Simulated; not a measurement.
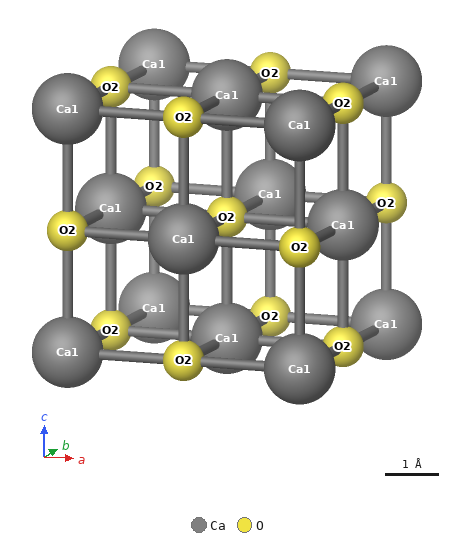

The structure as given in the input (ball-and-stick view of the cell 4 times as large as that of the calculation, set on its symmetry axes, seen slightly off an axis; atoms are numbered from 1 in the order of the input).

**What a change does: band-structure calculation on CaO**

System: CaO (Fm-3m, 2 atoms in the cell).
Method of run 1: DFT, r2SCAN, plane waves, PAW, no spin polarisation.

The structure was built on a prototype by a generator. The geometry comes from this level: r2SCAN (a point of a series of strains). Text and figures count atoms from 1; the logs count them from 0 in places.

**Input, run 1**
```yaml
crystal:
  lattice:
    - [0.0, 2.3428859718, 2.3428859718]
    - [2.3428859718, 0.0, 2.3428859718]
    - [2.3428859718, 2.3428859718, 0.0]
  atoms:
    - { symbol: Ca, position: [0.0, 0.0, 0.0] }
    - { symbol: O, position: [0.5, 0.5, 0.5] }
kpoints:
  mp_grid: { grid: [10, 10, 10] }
  band_path:
    path:
      - [0.0, 0.0, 0.0]
      - [0.5, 0.0, 0.5]
      - [0.625, 0.25, 0.625]
      - [0.375, 0.375, 0.75]
      - [0.5, 0.5, 0.5]
      - [0.5, 0.25, 0.75]
    npoints: 1
hamiltonian:
  xc: r2scan
scf:
  occupations: { method: fixed }
  n_extra_bands: 4
output:
  forces: true
  stress: true
  eigenvalues: true
```

Command:
```bash
dft run input.yaml --threads 4 --pin off --max-ram 3686MiB --backend cpu --events-out ev --progress --plain --runs-dir out
```

Hardware: 4 threads of an Arm (aarch64) CPU, shared host.

**Output, shortened to warnings, some set-up lines, iterations and results (run 1)**
```
Basis set: ecut = 500 eV, 645 PW (Γ), exchange–correlation on 100×100×100 points (64 copies of the dense FFT grid, shifted against one another)
Symmetry: 48 space group operations
k-points: 47 of 1000
Initial density: superposition of atomic densities (neutral atoms: chi_scale 0, normalization atom), corrected by the library's trained network
[...]
SCF iter   1: F=—  HF=-2393.959041 eV  |F-HF|=—  |Δ(HF+E_count)|=         —  Δρ=1.09e-2  dr2=3.59e-2  dr2_τ=7.11e-2  ethr=1.77e-3  ⟨swp⟩=4.4  Hψ=3344  notcnv=0  defer=27
SCF iter   2: F=—  HF=-2394.046628 eV  |F-HF|=—  |Δ(HF+E_count)|=   8.76e-2  Δρ=9.40e-3  dr2=1.25e-2  dr2_τ=3.15e-3  ethr=2.24e-4  ⟨swp⟩=2.3  Hψ=1259  notcnv=0  defer=71
SCF iter   3: F=—  HF=-2394.043769 eV  |F-HF|=—  |Δ(HF+E_count)|=   2.86e-3  Δρ=2.52e-3  dr2=7.72e-4  dr2_τ=8.16e-5  ethr=7.82e-5  ⟨swp⟩=2.0  Hψ=804  notcnv=0  defer=89
SCF iter   4: F=—  HF=-2394.043694 eV  |F-HF|=—  |Δ(HF+E_count)|=   7.45e-5  Δρ=5.04e-4  dr2=2.01e-5  dr2_τ=8.01e-6  ethr=4.83e-6  ⟨swp⟩=2.8  Hψ=941  notcnv=0  defer=89
SCF iter   5: F=—  HF=-2394.043699 eV  |F-HF|=—  |Δ(HF+E_count)|=   4.98e-6  Δρ=7.07e-5  dr2=2.87e-7  dr2_τ=1.05e-7  ethr=1.26e-7  ⟨swp⟩=2.1  Hψ=735  notcnv=0  defer=5
SCF iter   6: F=-2394.043700 eV  HF=-2394.043700 eV  |F-HF|=2.48e-10  |Δ(HF+E_count)|=   3.56e-7  Δρ=7.81e-6  dr2=4.81e-9  dr2_τ=1.34e-9  ethr=6.25e-10  ⟨swp⟩=6.2  Hψ=3331  …
SCF 1 converged in 6 iterations: F = -2394.043700 eV  dr2 = 4.81e-9
NSCF: frozen V_eff on 6 k-points
SCF converged after 6 iterations
Free energy (F): -2394.043700 eV
Harris-Foulkes:  -2394.043700 eV  (|F-HF|=2.48e-10)
Internal energy: -2394.043700 eV  (E = F + TS)
E sigma→0 (E₀):  -2394.043700 eV
Fermi energy:    8.222630 eV
--- Per-component energies (eV) ---
  E_band       = -98.489328
  E_kinetic    = 459.906485
  E_local      = -851.152880  (includes V_loc(G=0)·N_el)
  E_nonlocal   = 110.751712
  E_hartree    = 282.799663
  E_xc         = -213.118976
  E_vxc        = -303.762775  (∫ρ·V_xc dr)
  E_paw        = -1023.960527  (= ΣΔE_a)
  E_vpaw       = -98.392608  (= ΣTr[D̂ρ^β])
  E_aug_tail   = 0.001092  (compensation charges beyond the density's cutoff)
  E_vtau       = 18.560089  (kinetic-family band-sum trace: ∫τ·v_τ [+ j·A + Jᵃ·Aᵃ] dr)
  E_ewald      = -1159.017663
  E_core_change = -0.252606  (= ΣΔE_core)
  E_smearing   = -0.000000  (= −TS)
  E_closure    = 0.000000  (closes the sum)
  Σ components = -2394.043700   (vs F -2394.043700, Δ=0.00e0)
--- Forces (eV/Å), atoms counted from 1 ---
  atom   1  Ca    -0.00000000     0.00000000     0.00000000
  atom   2  O      0.00000000    -0.00000000     0.00000000
  max |Σ_I F_I| component: 2.25e-29 eV/Å
--- Stress (GPa, compression-positive) ---
        9.377005       0.000000       0.000000
        0.000000       9.377005      -0.000000
       -0.000000       0.000000       9.377005
  P = ⅓ Tr σ = 9.3770 GPa (93.770 kbar)
```

The input of run 2 differs as follows (lines with − go, lines with + come):
```diff
-  xc: r2scan
+  xc: pbe
-  occupations: { method: fixed }
+  occupations: { method: fermi_dirac, width: 0.02 }
```

What does this change do to the results?

The total energies belong to different methods, so their difference says nothing on which is more stable or more accurate. The gap on the mesh goes from 4.17 to 3.62 eV. The pressure goes from 9.38 to 11.76 GPa. The functional changes from r2SCAN to PBE. The number of SCF iterations is the same. The default cutoff goes from 500 to 420 eV with the change. The plane waves at Γ go from 645 to 531.

**Output, shortened to warnings, some set-up lines, iterations and results (run 2)**
```
Basis set: ecut = 420 eV, 531 PW (Γ), exchange–correlation on 48×48×48 points (8 copies of the dense FFT grid, shifted against one another)
Symmetry: 48 space group operations
k-points: 47 of 1000
Initial density: superposition of atomic densities (neutral atoms: chi_scale 0, normalization atom), corrected by the library's trained network
[...]
SCF iter   1: F=—  HF=-2387.639342 eV  |F-HF|=—  |Δ(HF+E_count)|=         —  Δρ=6.06e-4  dr2=2.34e-5  ethr=1.77e-3  ⟨swp⟩=7.8  Hψ=4038  notcnv=0
SCF iter   2: F=—  HF=-2387.639348 eV  |F-HF|=—  |Δ(HF+E_count)|=   6.10e-6  Δρ=6.28e-4  dr2=9.87e-5  ethr=1.46e-7  ⟨swp⟩=3.1  Hψ=1524  notcnv=0
SCF iter   3: F=—  HF=-2387.639360 eV  |F-HF|=—  |Δ(HF+E_count)|=   1.18e-5  Δρ=2.80e-4  dr2=7.51e-6  ethr=1.46e-7  ⟨swp⟩=2.0  Hψ=752  notcnv=0
SCF iter   4: F=—  HF=-2387.639378 eV  |F-HF|=—  |Δ(HF+E_count)|=   1.79e-5  Δρ=1.31e-4  dr2=1.32e-6  ethr=4.69e-8  ⟨swp⟩=2.6  Hψ=836  notcnv=0
SCF iter   5: F=—  HF=-2387.639384 eV  |F-HF|=—  |Δ(HF+E_count)|=   6.46e-6  Δρ=5.86e-5  dr2=6.85e-7  ethr=8.28e-9  ⟨swp⟩=2.7  Hψ=902  notcnv=0
SCF iter   6: F=-2387.639384 eV  HF=-2387.639384 eV  |F-HF|=4.18e-8  |Δ(HF+E_count)|=   1.02e-7  Δρ=1.49e-5  dr2=5.06e-8  ethr=6.25e-10  ⟨swp⟩=2.9  Hψ=1914  notcnv=0
SCF 1 converged in 6 iterations: F = -2387.639384 eV  dr2 = 5.06e-8
NSCF: frozen V_eff on 6 k-points
SCF converged after 6 iterations
Free energy (F): -2387.639384 eV
Harris-Foulkes:  -2387.639384 eV  (|F-HF|=4.18e-8)
Internal energy: -2387.639384 eV  (E = F + TS)
E sigma→0 (E₀):  -2387.639384 eV
Fermi energy:    10.382100 eV
--- Per-component energies (eV) ---
  E_band       = -85.030868
  E_kinetic    = 459.116346
  E_local      = -851.592729  (includes V_loc(G=0)·N_el)
  E_nonlocal   = 111.835423
  E_hartree    = 282.757713
  E_xc         = -214.098575
  E_vxc        = -269.466299  (∫ρ·V_xc dr)
  E_paw        = -1016.642332  (= ΣΔE_a)
  E_vpaw       = -100.437165  (= ΣTr[D̂ρ^β])
  E_aug_tail   = 0.002432  (compensation charges beyond the density's cutoff)
  E_ewald      = -1159.017663
  E_smearing   = -0.000000  (= −TS)
  E_closure    = 0.000000  (closes the sum)
  Σ components = -2387.639384   (vs F -2387.639384, Δ=0.00e0)
--- Forces (eV/Å), atoms counted from 1 ---
  atom   1  Ca    -0.00000000     0.00000000     0.00000000
  atom   2  O      0.00000000     0.00000000    -0.00000000
  max |Σ_I F_I| component: 3.37e-29 eV/Å
--- Stress (GPa, compression-positive) ---
       11.762435       0.000000       0.000000
        0.000000      11.762435      -0.000000
        0.000000      -0.000000      11.762435
  P = ⅓ Tr σ = 11.7624 GPa (117.624 kbar)
```

**The two runs side by side**

```tsv
quantity	run 1	run 2
outcome	converged	converged
free energy per atom (eV)	−1197.0218	−1193.8197
gap on the mesh (eV)	4.17	3.62
pressure (GPa)	9.38	11.76
largest force (eV/Å)	0.000	0.000
SCF iterations	6	6
irreducible k-points	47	47
plane waves at Γ	645	531
wall time (shared host)	1.7 s	0.95 s
```

For run 1: The cell is under a pressure of 9.4 GPa at this level, so it is not at its volume of zero pressure. For run 2: The cell is under a pressure of 11.8 GPa at this level, so it is not at its volume of zero pressure.
